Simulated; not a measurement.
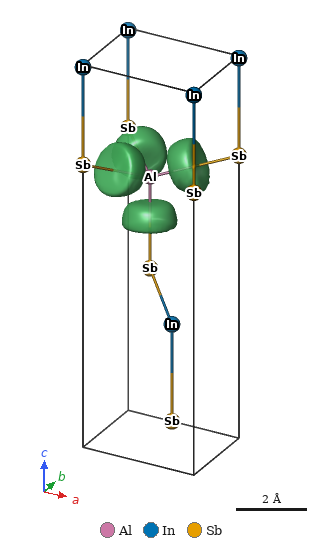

The picture shows: AlIn2Sb3. Isosurface of the ELF at 0.7 (green), seen slightly off an axis. Core shells and regions of very low density are left out. Sticks mark near contacts.

Space group P3m1; a structure generated by program, which may or may not match a known phase.

These are results of an electronic-structure code, DFT PBE, scalar-relativistic, plane waves, PAW, not measurements.

Core electrons are frozen (PAW), and the valence fields are smoothed inside the atomic spheres.

```
Al In Sb
1.0
     4.59166    0.00000    0.00000
    -2.29583    3.97649    0.00000
     0.00000    0.00000   11.26543
Al In Sb
1 2 3
Direct
  0.33333 0.66667 0.66704
  0.00000 0.00000 0.99411
  0.66667 0.33333 0.33790
  0.00000 0.00000 0.73884
  0.33333 0.66667 0.42797
  0.66667 0.33333 0.08414
```

Question: Where are the electrons localised?

Answer: The ELF exceeds this value in four regions between bonded Al–Sb atoms, counted in one cell of 6 atoms. Any copies at cell faces, edges or corners count once.

Values along some short contacts:
Al–Sb (2.69 Å): the ELF peaks at about 0.90 between the atoms. In–Sb (2.84 Å): the ELF peaks at about 0.65 between the atoms.

Question: Which way does charge flow, and how much by Bader's partition?

Answer: Electrons move from Al towards Sb. Bader charges: Al +1.52, In +0.46 and Sb −1.22 to −0.46 e.

Run time: a run of the PBE single point behind this (6 atoms in its input) needed 6.9 min of wall time on one thread of Intel Xeon Platinum 8259CL (Skylake/Cascade Lake), with a peak memory of 1.2 GiB. Command: `dft run input.yaml --threads 1 --pin off --max-ram 2560MiB --backend cpu --events-out ev --progress --plain --runs-dir out`. The host was shared with other jobs. The program was a development build.
